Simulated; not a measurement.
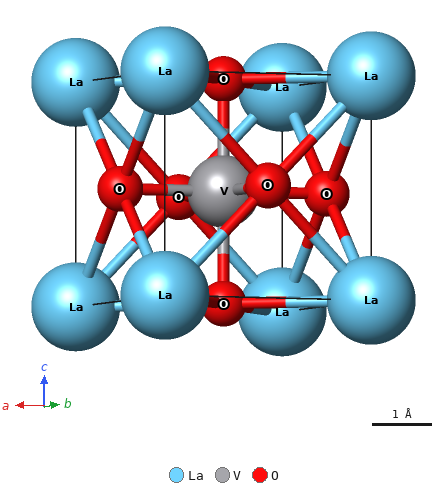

Figure 1. The structure as given in the input (ball-and-stick view of the cell of the calculation, seen at an oblique angle). An atom can appear more than once, as a periodic image.

**Geometry relaxation, with input and output: LaVO$_{3}$ (part 1 of 2)**

System: LaVO$_{3}$ (Pm-3m, 5 atoms in the cell).
Method: DFT, PBEsol, dispersion d4, plane waves, PAW, spin-polarised.

The structure was built on a prototype by a generator; it need not be a known phase.

## The input
```yaml
crystal:
  lattice:
    - [3.8391011407, 0.0, 0.0]
    - [0.0, 3.8391011407, 0.0]
    - [0.0, 0.0, 3.8391011407]
  atoms:
    - { symbol: La, position: [0.0, 0.0, 0.0] }
    - { symbol: V, position: [0.5, 0.5, 0.5], spin: 0.35 }
    - { symbol: O, position: [0.0, 0.5, 0.5] }
    - { symbol: O, position: [0.5, 0.5, 0.0] }
    - { symbol: O, position: [0.5, 0.0, 0.5] }
basis:
  ecutwfc: 420
kpoints:
  mp_grid: { grid: [8, 8, 8] }
hamiltonian:
  xc: pbesol
  dispersion: d4
scf:
  occupations: { method: gaussian, width: 0.05 }
  lower_state_search: "off"
  mixing: { algorithm: msr1, beta: 0.5, ndim: 16 }
output:
  forces: true
  eigenvalues: true
  stress: true
magnetization:
  spin_polarized: true
relax:
  adjacent_minimum: "off"
  f_tol: 0.005
  max_steps: 80
  cell: { stress_tol: 0.05 }
```

Run on 8 threads of AMD EPYC (Zen 5), 32 GiB of memory available, shared host.

Run as:
```bash
dft run input.yaml --threads 8 --pin off --max-ram 14336MiB --backend cpu --events-out ev --progress --plain --runs-dir out
```

## Log
```
Engine: dft, x86_64-unknown-linux-gnu
Pseudopotentials: kind: paw
Pseudopotential: La, paw, valence charge 11, recommended cutoff 420 eV (normal), La.paw
Pseudopotential: V, paw, valence charge 13, recommended cutoff 420 eV (normal), V.paw
Pseudopotential: O, paw, valence charge 6, recommended cutoff 420 eV (normal), O.paw
Functional definition: PBEsol
  exchange = pbesol_x
  correlation = pbesol_c
Crystal: 5 atoms, lattice volume = 56.583 Å³
Basis set: ecut = 420 eV, 1141 PW (Γ), exchange–correlation on 54×54×54 points (8 copies of the dense FFT grid, shifted against one another)
Bands: 27, of which v1, the nominal top of the filled ones, is band 21 counted from 1 (20 counted from 0)
Symmetry: 48 space group operations
Space group: Pm-3m (ITA 221), of the structure as read, at distance tolerance 3.8e-5 Å
Magnetic group: BNS 221.92 (UNI 1594), of the structure as read, at distance tolerance 3.8e-5 Å
k-points: 35 of 512
Non-local potential: La, projectors of the file, l = 0: 3, l = 1: 2, l = 2: 2, l = 3: 3
Non-local potential: V, projectors of the file, l = 0: 3, l = 1: 2, l = 2: 3, l = 3: 1
Non-local potential: O, projectors of the file, l = 0: 2, l = 1: 2, l = 2: 1
PAW form: soft (Blöchl's): semilocal exchange-correlation on the pseudo side does not see the compensation charge
PAW frozen core: La, regenerated for the run's functional, and the local potential with it (the file was generated under x = pbe(κ = 0.804, μ = 0.2195149727645171), c = pbe(β = 0.06672455060314922))
PAW frozen core: V, regenerated for the run's functional, and the local potential with it (the file was generated under x = pbe(κ = 0.804, μ = 0.2195149727645171), c = pbe(β = 0.06672455060314922))
PAW frozen core: O, regenerated for the run's functional, and the local potential with it (the file was generated under x = pbe(κ = 0.804, μ = 0.2195149727645171), c = pbe(β = 0.06672455060314922))
PAW one-centre angular grid: La, 590 points (default); XC on 64 Gauss nodes
PAW one-centre angular grid: V, 590 points (default); XC on 64 Gauss nodes
PAW one-centre angular grid: O, 110 points (default); XC on 64 Gauss nodes
Initial density: superposition of atomic densities (chi_scale 0.1, normalization cell, long waves kept (reshape's long-wave potential 0.00 eV rms))
Starting moments: Σ|m| = 0.35 μB on 1 of 5 sites
Initial wavefunctions: pseudopotential atomic-orbital guess
Functional: x = pbesol(κ = 0.804, μ = 0.12345679012345678), c = pbesol(β = 0.046)
SCF iter   1: F=—  HF=-10737.371001 eV  |F-HF|=—  |Δ(HF+E_count)|=         —  Δρ=3.64e-2 (↑3.33e-2 ↓3.64e-2)  dr2=2.16e0  dr2_m=2.77e-2  M=0.166 μB ∫|m|=0.206 μB  β_m=0.50  ethr=3.10e-3  ⟨swp⟩=4.3  Hψ=6731  notcnv=0
preconditioner: auto → Kerker (q_TF=auto, 2.596 Å⁻¹)  [metal: Δε(μ)=0.010 eV  Ē_g=10.559 eV  σ=0.050 eV  W_gap=0.11  n_scr=18 (ndim 16)  ℏωp=27.9 eV  f_vac=0.000  D(μ)=3.05/eV (n_scr^D=26)]
spin=Collinear: Kerker preconditioning applied to the charge; magnetization (m = ρ↑ − ρ↓) channel mixes plain (no charge-response kernel on spin).
SCF iter   2: F=—  HF=-10737.077064 eV  |F-HF|=—  |Δ(HF+E_count)|=   2.94e-1  Δρ=1.33e-2 (↑1.33e-2 ↓1.14e-2)  dr2=2.21e-1  dr2_m=1.39e-2  M=0.141 μB ∫|m|=0.163 μB  β_m=0.50  ethr=3.10e-3  ⟨swp⟩=2.8  Hψ=3661  notcnv=0  defer=96
SCF iter   3: F=—  HF=-10737.098739 eV  |F-HF|=—  |Δ(HF+E_count)|=   2.17e-2  Δρ=8.47e-3 (↑6.95e-3 ↓8.47e-3)  dr2=9.07e-2  dr2_m=5.82e-3  M=0.126 μB ∫|m|=0.141 μB  β_m=0.50  ethr=5.26e-4  ⟨swp⟩=2.9  Hψ=3454  notcnv=0  defer=101
SCF iter   4: F=—  HF=-10737.108958 eV  |F-HF|=—  |Δ(HF+E_count)|=   1.02e-2  Δρ=4.58e-3 (↑4.58e-3 ↓2.02e-3)  dr2=1.58e-2  dr2_m=2.17e-3  M=0.125 μB ∫|m|=0.133 μB  β_m=0.50  ethr=2.16e-4  ⟨swp⟩=3.0  Hψ=3000  notcnv=0  defer=101
SCF iter   5: F=—  HF=-10737.108206 eV  |F-HF|=—  |Δ(HF+E_count)|=   7.52e-4  Δρ=1.99e-3 (↑1.99e-3 ↓1.57e-3)  dr2=1.42e-3  dr2_m=1.08e-3  M=0.115 μB ∫|m|=0.122 μB  β_m=0.50  ethr=3.75e-5  ⟨swp⟩=3.1  Hψ=3451  notcnv=0  defer=104
SCF iter   6: F=—  HF=-10737.110060 eV  |F-HF|=—  |Δ(HF+E_count)|=   1.85e-3  Δρ=1.12e-3 (↑1.12e-3 ↓1.08e-3)  dr2=2.48e-4  dr2_m=5.38e-4  M=0.109 μB ∫|m|=0.115 μB  β_m=0.50  ethr=3.39e-6  ⟨swp⟩=2.5  Hψ=3097  notcnv=0  defer=104
Mixer restart at iter 6: flushing history
spin-set hold released at iteration 6 (site moments contracting): the magnetisation degrees of freedom join the quasi-Newton model from the next iteration; the mixer history was flushed
SCF iter   7: F=—  HF=-10737.110225 eV  |F-HF|=—  |Δ(HF+E_count)|=   1.65e-4  Δρ=7.77e-4 (↑7.70e-4 ↓7.77e-4)  dr2=8.90e-5  dr2_m=2.81e-4  M=0.105 μB ∫|m|=0.109 μB  β_m=0.68  ethr=5.89e-7  ⟨swp⟩=2.0  Hψ=2327  notcnv=0  defer=104
SCF iter   8: F=—  HF=-10737.110414 eV  |F-HF|=—  |Δ(HF+E_count)|=   1.89e-4  Δρ=3.75e-4 (↑3.75e-4 ↓2.56e-4)  dr2=6.28e-5  dr2_m=3.61e-5  M=0.092 μB ∫|m|=0.095 μB  β_m=0.69  ethr=2.12e-7  ⟨swp⟩=2.3  Hψ=3169  notcnv=0  defer=104
SCF iter   9: F=—  HF=-10737.110689 eV  |F-HF|=—  |Δ(HF+E_count)|=   2.75e-4  Δρ=1.87e-4 (↑1.01e-4 ↓1.87e-4)  dr2=8.58e-6  dr2_m=9.17e-6  M=0.086 μB ∫|m|=0.088 μB  β_m=0.84  ethr=1.49e-7  ⟨swp⟩=2.1  Hψ=2889  notcnv=0  defer=104
SCF iter  10: F=—  HF=-10737.110702 eV  |F-HF|=—  |Δ(HF+E_count)|=   1.32e-5  Δρ=1.42e-4 (↑1.42e-4 ↓4.92e-5)  dr2=1.49e-5  dr2_m=2.86e-6  M=0.081 μB ∫|m|=0.083 μB  β_m=0.85  ethr=2.04e-8  ⟨swp⟩=2.2  Hψ=3205  notcnv=0  defer=104
SCF iter  11: F=—  HF=-10737.110706 eV  |F-HF|=—  |Δ(HF+E_count)|=   3.52e-6  Δρ=3.98e-5 (↑3.98e-5 ↓3.32e-5)  dr2=1.39e-6  dr2_m=4.14e-7  M=0.075 μB ∫|m|=0.077 μB  β_m=0.92  ethr=2.04e-8  ⟨swp⟩=2.2  Hψ=3112  notcnv=0  defer=104
SCF iter  12: F=—  HF=-10737.110707 eV  |F-HF|=—  |Δ(HF+E_count)|=   9.71e-7  Δρ=1.76e-5 (↑1.10e-5 ↓1.76e-5)  dr2=2.73e-7  dr2_m=4.97e-8  M=0.073 μB ∫|m|=0.074 μB  β_m=0.96  ethr=3.30e-9  ⟨swp⟩=2.5  Hψ=3051  notcnv=0  defer=104
iter 13 did not close the SCF: its close was put off for a magnetic moment that had not settled (scf_convergence_deferred on its scf_iter line)
SCF iter  13: F=-10737.110707 eV  HF=-10737.110707 eV  |F-HF|=4.18e-9  |Δ(HF+E_count)|=   1.11e-7  Δρ=2.69e-6 (↑2.69e-6 ↓1.65e-6)  dr2=1.33e-8  dr2_m=5.56e-10  M=0.072 μB ∫|m|=0.073 μB  β_m=0.98  ethr=2.38e-10  ⟨swp⟩=9.3  Hψ=9114  notcnv=0
iter 14 did not close the SCF: its close was put off until two iterations running show no level that it waits for move by more than its bar (scf_convergence_deferred on its scf_iter line)
SCF iter  14: F=-10737.110707 eV  HF=-10737.110707 eV  |F-HF|=4.50e-9  |Δ(HF+E_count)|=   3.23e-9  Δρ=1.52e-6 (↑1.19e-6 ↓1.52e-6)  dr2=5.20e-9  dr2_m=3.87e-11  M=0.071 μB ∫|m|=0.073 μB  β_m=0.99  ethr=3.16e-11  ⟨swp⟩=1.7  Hψ=5456  notcnv=0
SCF iter  15: F=-10737.110707 eV  HF=-10737.110707 eV  |F-HF|=6.18e-11  |Δ(HF+E_count)|=  5.97e-10  Δρ=2.71e-7 (↑2.71e-7 ↓1.49e-7)  dr2=8.42e-11  dr2_m=5.39e-12  M=0.072 μB ∫|m|=0.073 μB  ethr=1.24e-11  ⟨swp⟩=1.3  Hψ=4544  notcnv=0
SCF 1 converged in 15 iterations: F = -10737.110707 eV  dr2 = 8.42e-11
  greatest PAW one-centre occupation: 1.000 electrons in one spin orbital (limit 2), on the V atom at site 1 (counted from 0), in its partial waves of l = 0
relax step   1: F+E_penalty+E_count = -10737.11070696 eV  Δ(F+E_penalty+E_count) = +0.000e0 eV  max|allowed force component| = 1.583e-29 eV/Å  Δτ_max = 0.0000 Å  P = -2.887 GPa  Ω = 56.583 Å³  (15 SCF iters, dr2 threshold 1.00e-7 eV, accepted)
Crystal: 5 atoms, lattice volume = 55.893 Å³
Basis set: ecut = 420 eV, 1045 PW (Γ), exchange–correlation on 54×54×54 points (8 copies of the dense FFT grid, shifted against one another)
Initial density: handed on by an earlier stage of this run
Starting moments: Σ|m| = 0.35 μB on 1 of 5 sites; this step starts from the density that it was given
Initial wavefunctions: those handed on with the density
iter 1 solved again at ethr=1.39e-6 eV; its pass at ethr=3.10e-3 eV (dr2=5.82e-4 eV) is discarded
SCF iter   1: F=—  HF=-10737.120496 eV  |F-HF|=—  |Δ(HF+E_count)|=         —  Δρ=6.15e-4 (↑6.15e-4 ↓6.07e-4)  dr2=5.14e-4  dr2_m=2.40e-6  M=0.073 μB ∫|m|=0.074 μB  β_m=0.50  ethr=1.39e-6  ⟨swp⟩=2.0  Hψ=11843  notcnv=0
preconditioner: auto → Kerker (q_TF=auto, 2.601 Å⁻¹)  [metal: Δε(μ)=0.028 eV  Ē_g=11.554 eV  σ=0.050 eV  W_gap=0.30  n_scr=18 (ndim 16)  ℏωp=28.1 eV  f_vac=0.000  D(μ)=2.85/eV (n_scr^D=26)]
spin=Collinear: Kerker preconditioning applied to the charge; magnetization (m = ρ↑ − ρ↓) channel mixes plain (no charge-response kernel on spin).
SCF iter   2: F=—  HF=-10737.120404 eV  |F-HF|=—  |Δ(HF+E_count)|=   9.14e-5  Δρ=2.34e-4 (↑2.11e-4 ↓2.34e-4)  dr2=9.32e-5  dr2_m=6.36e-7  M=0.073 μB ∫|m|=0.074 μB  β_m=0.52  ethr=1.22e-6  ⟨swp⟩=2.0  Hψ=2984  notcnv=0
SCF iter   3: F=—  HF=-10737.120395 eV  |F-HF|=—  |Δ(HF+E_count)|=   9.07e-6  Δρ=1.16e-4 (↑1.16e-4 ↓1.14e-4)  dr2=1.96e-5  dr2_m=1.75e-7  M=0.073 μB ∫|m|=0.074 μB  β_m=0.59  ethr=2.22e-7  ⟨swp⟩=2.2  Hψ=2613  notcnv=0
SCF iter   4: F=—  HF=-10737.120395 eV  |F-HF|=—  |Δ(HF+E_count)|=   2.11e-7  Δρ=6.00e-5 (↑5.37e-5 ↓6.00e-5)  dr2=8.26e-6  dr2_m=2.18e-8  M=0.073 μB ∫|m|=0.074 μB  β_m=0.62  ethr=4.67e-8  ⟨swp⟩=2.5  Hψ=3097  notcnv=0
iter 5 did not close the SCF: its close was put off for a magnetic moment that had not settled (scf_convergence_deferred on its scf_iter line)
SCF iter   5: F=-10737.120395 eV  HF=-10737.120395 eV  |F-HF|=1.86e-7  |Δ(HF+E_count)|=   2.95e-7  Δρ=1.75e-5 (↑1.75e-5 ↓1.64e-5)  dr2=4.30e-7  dr2_m=3.04e-9  M=0.073 μB ∫|m|=0.074 μB  β_m=0.81  ethr=1.19e-9  ⟨swp⟩=3.7  Hψ=7625  notcnv=0
iter 6 did not close the SCF: its close was put off for a magnetic moment that had not settled (scf_convergence_deferred on its scf_iter line)
SCF iter   6: F=-10737.120395 eV  HF=-10737.120395 eV  |F-HF|=5.73e-8  |Δ(HF+E_count)|=   2.34e-7  Δρ=8.83e-6 (↑8.83e-6 ↓5.66e-6)  dr2=1.05e-7  dr2_m=2.16e-9  M=0.073 μB ∫|m|=0.074 μB  β_m=0.91  ethr=1.02e-9  ⟨swp⟩=2.1  Hψ=6362  notcnv=0
iter 7 did not close the SCF: its close was put off for a magnetic moment that had not settled (scf_convergence_deferred on its scf_iter line)
SCF iter   7: F=-10737.120395 eV  HF=-10737.120395 eV  |F-HF|=4.57e-9  |Δ(HF+E_count)|=   4.36e-9  Δρ=3.20e-6 (↑1.08e-6 ↓3.20e-6)  dr2=8.06e-9  dr2_m=1.62e-9  M=0.073 μB ∫|m|=0.074 μB  β_m=0.95  ethr=2.51e-10  ⟨swp⟩=1.8  Hψ=5584  notcnv=0
iter 8 did not close the SCF: its close was put off for a magnetic moment that had not settled (scf_convergence_deferred on its scf_iter line)
SCF iter   8: F=-10737.120395 eV  HF=-10737.120395 eV  |F-HF|=6.98e-10  |Δ(HF+E_count)|=   1.36e-9  Δρ=1.91e-6 (↑9.30e-7 ↓1.91e-6)  dr2=1.04e-9  dr2_m=9.70e-10  M=0.073 μB ∫|m|=0.074 μB  β_m=0.98  ethr=1.92e-11  ⟨swp⟩=1.1  Hψ=4245  notcnv=0
iter 9 did not close the SCF: its close was put off for a magnetic moment that had not settled (scf_convergence_deferred on its scf_iter line)
SCF iter   9: F=-10737.120395 eV  HF=-10737.120395 eV  |F-HF|=9.30e-10  |Δ(HF+E_count)|=   1.29e-9  Δρ=1.38e-6 (↑1.38e-6 ↓3.70e-7)  dr2=1.29e-9  dr2_m=2.93e-10  M=0.073 μB ∫|m|=0.074 μB  β_m=0.99  ethr=2.49e-12  ⟨swp⟩=1.0  Hψ=5454  notcnv=0
SCF iter  10: F=-10737.120395 eV  HF=-10737.120395 eV  |F-HF|=5.46e-12  |Δ(HF+E_count)|=  4.49e-10  Δρ=4.27e-7 (↑2.65e-7 ↓4.27e-7)  dr2=5.09e-11  dr2_m=5.03e-11  M=0.072 μB ∫|m|=0.074 μB  ethr=2.49e-12  ⟨swp⟩=1.0  Hψ=4777  notcnv=0
SCF 2 converged in 10 iterations: F = -10737.120395 eV  dr2 = 5.09e-11
relax step   2: F+E_penalty+E_count = -10737.12039539 eV  Δ(F+E_penalty+E_count) = -9.688e-3 eV  max|allowed force component| = 8.152e-30 eV/Å  Δτ_max = 0.0000 Å  P = -0.164 GPa  Ω = 55.893 Å³  energy of the carried Pulay correction = +3.058e-3 eV  (10 SCF iters, dr2 threshold 5.00e-7 eV, accepted)
Crystal: 5 atoms, lattice volume = 55.852 Å³
iter 1 solved again at ethr=5.30e-9 eV; its pass at ethr=3.10e-3 eV (dr2=2.23e-6 eV) is discarded
SCF iter   1: F=—  HF=-10737.120600 eV  |F-HF|=—  |Δ(HF+E_count)|=         —  Δρ=3.77e-5 (↑3.77e-5 ↓3.72e-5)  dr2=1.94e-6  dr2_m=9.12e-9  M=0.073 μB ∫|m|=0.074 μB  β_m=0.50  ethr=5.30e-9  ⟨swp⟩=2.0  Hψ=11682  notcnv=0
preconditioner: auto → Kerker (q_TF=auto, 2.602 Å⁻¹)  [metal: Δε(μ)=0.028 eV  Ē_g=11.554 eV  σ=0.050 eV  W_gap=0.30  n_scr=18 (ndim 16)  ℏωp=28.1 eV  f_vac=0.000  D(μ)=2.86/eV (n_scr^D=26)]
spin=Collinear: Kerker preconditioning applied to the charge; magnetization (m = ρ↑ − ρ↓) channel mixes plain (no charge-response kernel on spin).
SCF iter   2: F=—  HF=-10737.120599 eV  |F-HF|=—  |Δ(HF+E_count)|=   3.60e-7  Δρ=1.44e-5 (↑1.28e-5 ↓1.44e-5)  dr2=3.45e-7  dr2_m=2.52e-9  M=0.073 μB ∫|m|=0.074 μB  β_m=0.52  ethr=4.61e-9  ⟨swp⟩=2.0  Hψ=2984  notcnv=0
SCF iter   3: F=—  HF=-10737.120599 eV  |F-HF|=—  |Δ(HF+E_count)|=   1.21e-8  Δρ=7.05e-6 (↑7.05e-6 ↓6.92e-6)  dr2=7.17e-8  dr2_m=7.38e-10  M=0.073 μB ∫|m|=0.074 μB  β_m=0.58  ethr=1.61e-10  ⟨swp⟩=5.0  Hψ=7875  notcnv=0
iter 4 did not close the SCF: its close was put off for a magnetic moment that had not settled (scf_convergence_deferred on its scf_iter line)
SCF iter   4: F=-10737.120599 eV  HF=-10737.120599 eV  |F-HF|=1.34e-8  |Δ(HF+E_count)|=  6.69e-10  Δρ=3.75e-6 (↑3.21e-6 ↓3.75e-6)  dr2=3.03e-8  dr2_m=1.31e-10  M=0.073 μB ∫|m|=0.074 μB  β_m=0.62  ethr=1.61e-10  ⟨swp⟩=4.3  Hψ=6128  notcnv=0
SCF iter   5: F=-10737.120599 eV  HF=-10737.120599 eV  |F-HF|=6.58e-10  |Δ(HF+E_count)|=   1.05e-9  Δρ=1.08e-6 (↑1.08e-6 ↓9.72e-7)  dr2=1.52e-9  dr2_m=2.87e-11  M=0.073 μB ∫|m|=0.074 μB  ethr=7.22e-11  ⟨swp⟩=2.0  Hψ=5662  notcnv=0
SCF 3 converged in 5 iterations: F = -10737.120599 eV  dr2 = 1.52e-9
relax step   3: F+E_penalty+E_count = -10737.12059947 eV  Δ(F+E_penalty+E_count) = -2.041e-4 eV  max|allowed force component| = 9.151e-30 eV/Å  Δτ_max = 0.0000 Å  P = +0.003 GPa  Ω = 55.852 Å³  energy of the carried Pulay correction = +3.241e-3 eV  (5 SCF iters, dr2 threshold 6.75e-8 eV, accepted)
Initial wavefunctions: pseudopotential atomic-orbital guess (no wavefunctions were taken with the density)
iter 1 solved again at ethr=5.78e-8 eV; its pass at ethr=3.10e-3 eV (dr2=2.43e-5 eV) is discarded
```

The run behind this (5 atoms in its input) needed 3.1 s of wall time on 8 threads of AMD EPYC 9R45 (Zen 5). The machine was shared, and the program was a development build.
